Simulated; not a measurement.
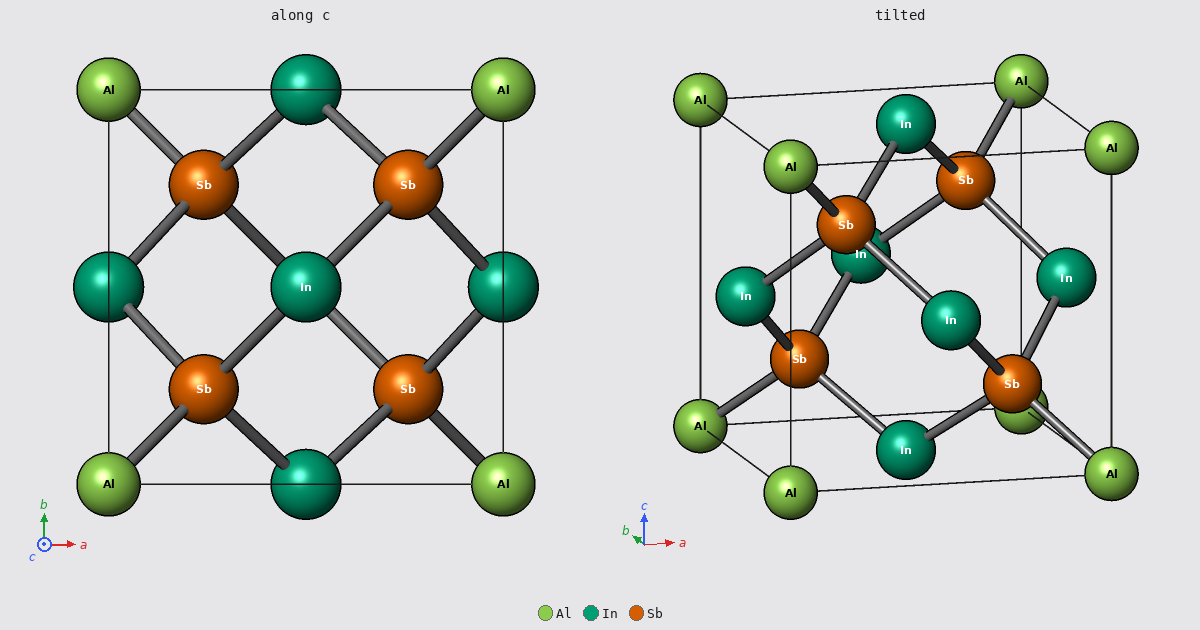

Drawn in the ball-and-stick manner and seen along the c axis and slightly off an axis. The conventional unit cell is drawn as a box.

AlIn3Sb4, space group P-43m (No. 215), a = 6.53 Å, b = 6.53 Å, c = 6.53 Å, α = 90.00°, β = 90.00°, γ = 90.00°.

Electronic-structure method: DFT r2SCAN, scalar-relativistic, plane waves, PAW. Parameters: a plane-wave cutoff of 500 eV, a 6×6×6 grid in reciprocal space, Gaussian smearing of 0.1 eV, no spin polarisation.

### What does the calculation say: metal or gapped?

A semiconductor at this level, with a gap of 0.30 eV, direct.

The model was built from a structure type filled with these elements by a generator (whether the compound takes this form wasn't checked). Earlier steps of the study, as a rule a relaxation of our own, may have changed the cell and positions, so they can lie some per cent off the listed ones. It went into a calculation with the program.

Cost: the run behind this (8 atoms in its input, 3 SCF iterations) took 28 s of wall time on 4 threads of Intel Xeon Platinum 8488C (Sapphire Rapids), with a peak memory of 1.3 GiB. The host was shared, so the time is rough. The program was a development build.
